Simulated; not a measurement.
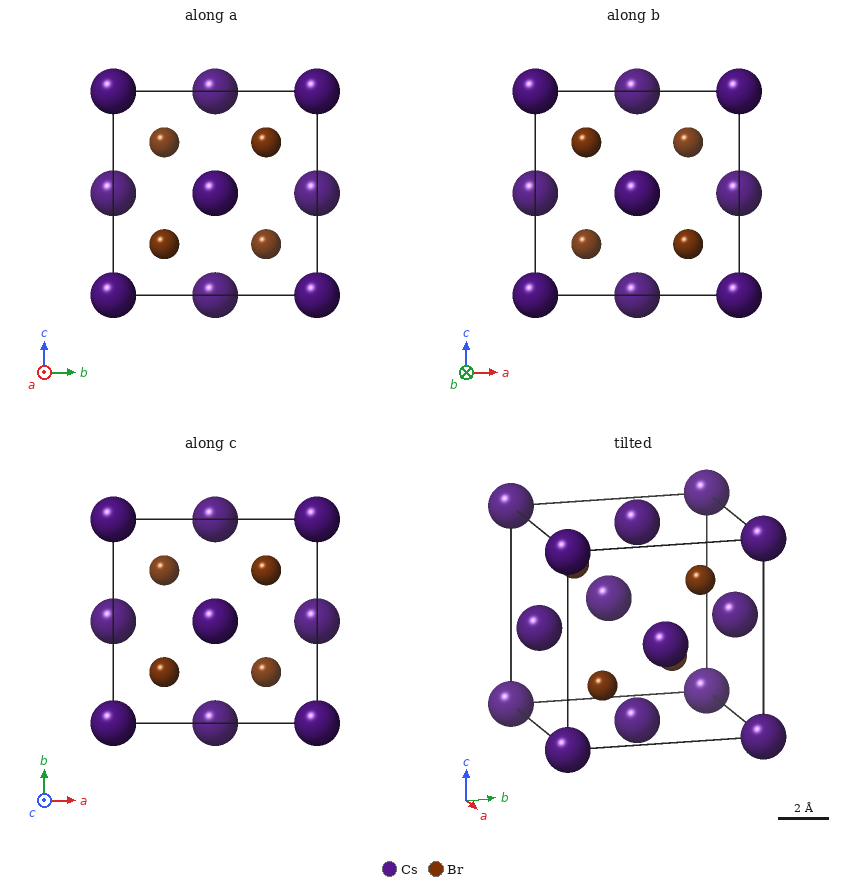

This spheres-only model is shown along the a axis, along the b axis, along the c axis and slightly off an axis. The lines enclose the conventional unit cell; boundary atoms appear with their images.

Lattice parameters: a = 8.1835 Å, b = 8.1835 Å, c = 8.1835 Å, α = 90.000°, β = 90.000°, γ = 90.000°.

Q: Set out the cell and atoms as a CIF with its space group and independent sites.

A:
```cif
data_structure
_symmetry_space_group_name_H-M 'F -4 3 m'
_symmetry_Int_Tables_number 216
_cell_length_a 8.1835
_cell_length_b 8.1835
_cell_length_c 8.1835
_cell_angle_alpha 90.000
_cell_angle_beta 90.000
_cell_angle_gamma 90.000
_cell_volume 548.05
loop_
_atom_site_label
_atom_site_type_symbol
_atom_site_symmetry_multiplicity
_atom_site_Wyckoff_symbol
_atom_site_fract_x
_atom_site_fract_y
_atom_site_fract_z
_atom_site_occupancy
Cs1 Cs 4 a 0.0000 0.0000 0.0000 1
Br1 Br 4 d 0.2500 0.2500 0.7500 1
```

It goes back to a structure type filled with these elements by a generator (whether the compound takes this form wasn't checked). Earlier steps of the study, as a rule a relaxation of our own, may have changed the cell and positions, so they can lie some per cent off the listed ones. It went into a calculation with the program.

Timing: the run behind this (2 atoms in its input) needed 10 s on 2 threads of Arm Neoverse V1, with a peak memory of 0.58 GiB. Command: `dft run input.yaml --threads 2 --pin off --max-ram 2211MiB --backend cpu --events-out ev --progress --plain --runs-dir out`. The host was shared, and the program was a development build.
